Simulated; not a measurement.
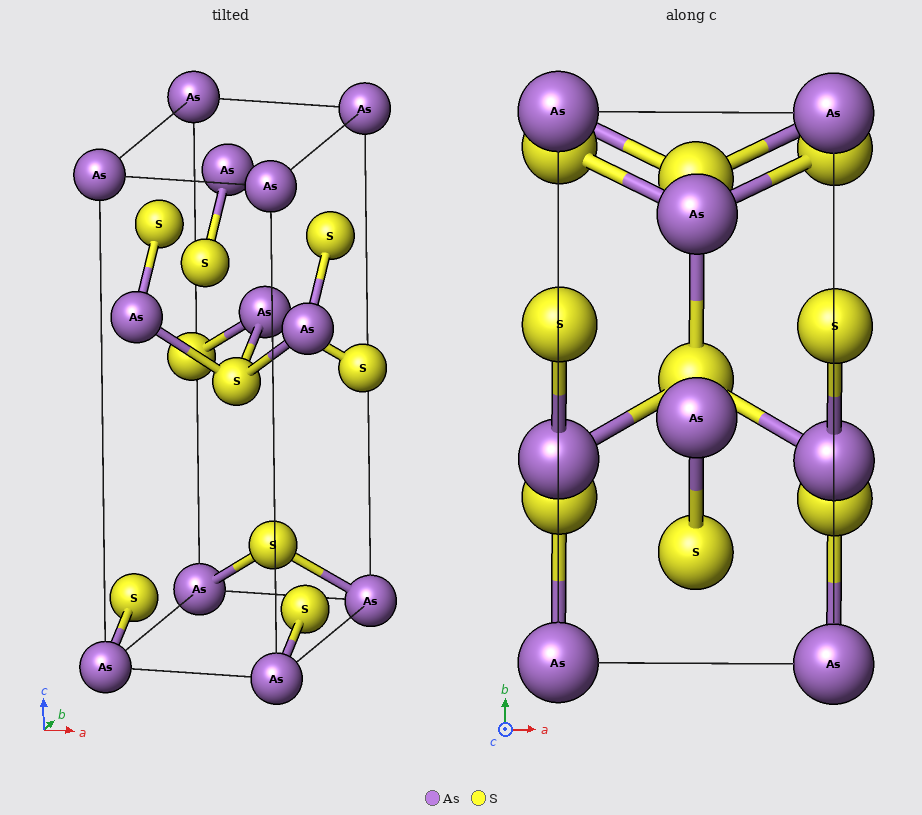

The image is a ball-and-stick drawing of a crystal, viewed slightly off an axis and along the c axis. One unit cell is framed, with atoms on its boundary repeated.

As₂S₃, a = 3.57 Å, b = 7.15 Å, c = 10.27 Å, α = 92.55°, β = 90.22°, γ = 90.33°.

Method used: unnamed code, DFT PBE, scalar-relativistic, plane waves, PAW. It ran with a 420 eV plane-wave basis, k-grid 8×4×4, Gaussian smearing of 0.02 eV, no spin polarisation.

How large a gap does the method give, if there is one?

A semiconductor at this level, with a gap of 1.14 eV on the k-mesh (the true edges may lie between mesh points, so the gap can be somewhat smaller).

The cell started as a structure type filled with these elements by a generator (whether the compound takes this form wasn't checked). A relaxation with DFT PBE, scalar-relativistic, plane waves, PAW gave the geometry drawn.

Cost: the PBE cell relaxation behind this (10 atoms in its input) needed 5.1 min (wall time) on one thread of Intel Xeon 6975P-C (Granite Rapids), with a peak memory of 1 GiB. The host was shared, and the program was a development build.
